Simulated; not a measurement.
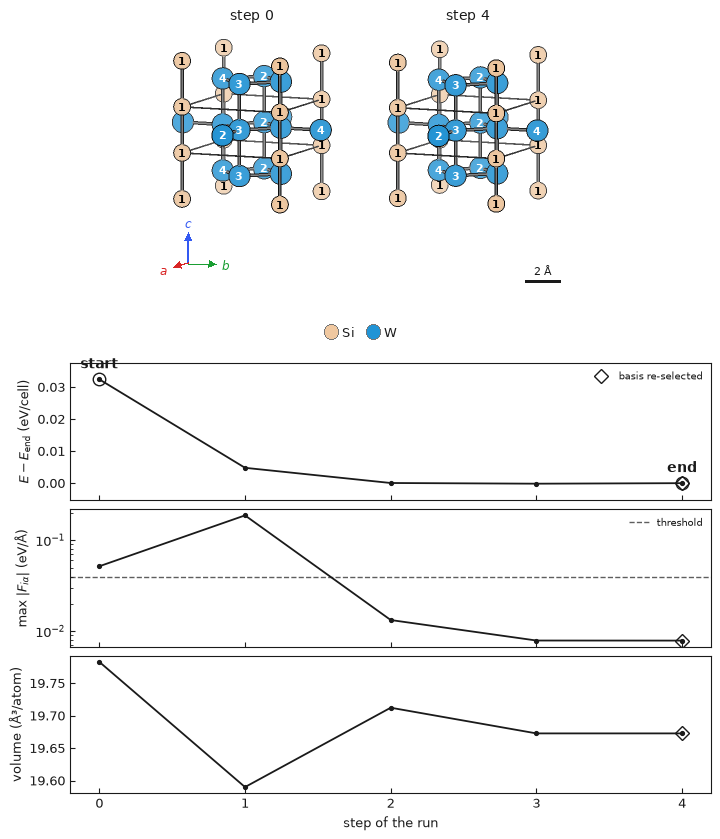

First and last geometry of a relaxation of a crystal of SiW₄ (a generated structure, set up in P4/mmm) (coarse preliminary run), with the history of the run. The picture is a ball-and-stick view of the cell of the calculation, seen slightly off an axis.

Theory: DFT PBE, scalar-relativistic, plane waves, PAW. Settings: plane-wave cutoff 420 eV; k-point mesh 4 × 4 × 6; occupations gaussian; smearing width 0.1 eV; no spin polarisation; cell and atoms relaxed; force threshold 0.04 eV/Å; at most 70 steps.

**Did the run converge, and what did it change?**

It converged. The atoms keep their places relative to the cell (all moves are under 0.005 Å). Cell: a = b 6.094 → 6.133 Å (+0.6 %), c 2.663 → 2.615 Å (−1.8 %). Volume −0.6 %. Some distances before and after: W–W 2.663 → 2.615 Å, Si–Si 2.663 → 2.615 Å, W–W 2.482 → 2.503 Å, W–W 2.554 → 2.567 Å. The space group stays P4/mmm (No. 123). After 3 accepted moves (4 points after the start) the energy has fallen by 32.4 meV per cell of the calculation. The largest force component goes from 0.052 to 0.0079 eV/Å. The pressure goes from −0.63 to 0.07 GPa. At 1 point the geometry stayed and the basis and grid were re-selected for the new cell (energy shift of 0.2 meV per cell of the calculation at most each time).

Limits of the set-up: the k-point mesh may be coarse for a cell with partly filled bands.

Cost: the PBE cell relaxation behind this (5 atoms in its input) took 29 s on one thread of Arm Neoverse V1, with a peak memory of 0.38 GiB. Command: `dft run input.yaml --threads 1 --pin off --max-ram 2560MiB --backend cpu --events-out ev --progress --plain --runs-dir out`. The host was shared with other jobs. The program was a development build.
